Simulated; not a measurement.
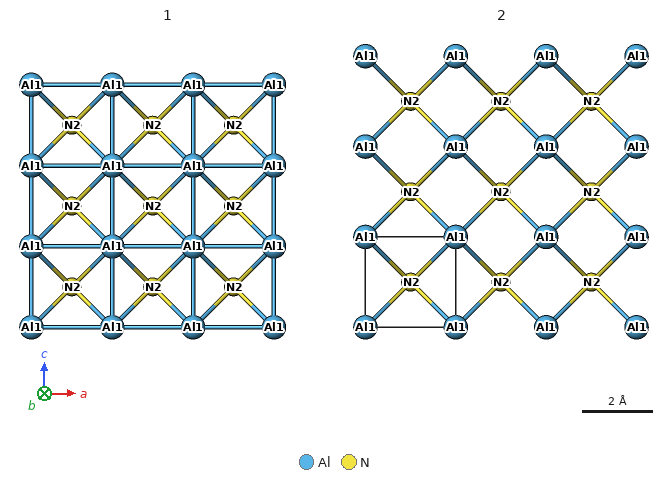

Two geometries of solid AlN (built on the CsCl type), drawn at one scale. One is the start of a relaxation, the other its converged end. The picture is a ball-and-stick view of the cell of the calculation, repeated 3 × 1 × 3 with one cell outlined, seen along the b axis.

Level of theory: DFT, PBE, plane waves, PAW. Settings: plane-wave cutoff 420 eV; k-point mesh 10 × 10 × 10; occupations fermi dirac; smearing width 0.02 eV; no spin polarisation; cell and atoms relaxed; force threshold 0.005 eV/Å.

Q: Which one is relaxed?

A: Structure 2 is the relaxed one. The energy falls by 1.520 eV per cell of the calculation in 7 accepted moves (10 points after the start). All forces vanish by symmetry, so only the cell relaxes. The pressure goes from 127.33 to 0.00 GPa. The SCF was repeated 3 times at an unchanged geometry on a basis and grid sized afresh for the cell, which shifted the energy by 80.1 meV per cell of the calculation at most. The atoms keep their places relative to the cell (all moves are under 0.005 Å). The drawn cell changes as follows: a = b = c 2.337 → 2.613 Å (+11.8 %); the volume changes by +39.7 %. Some distances before and after: Al1–Al1 2.337 → 2.613 Å, Al1–N2 2.024 → 2.263 Å. The space group stays Pm-3m (No. 221). The run took of the order of 12 core-seconds on a shared host.
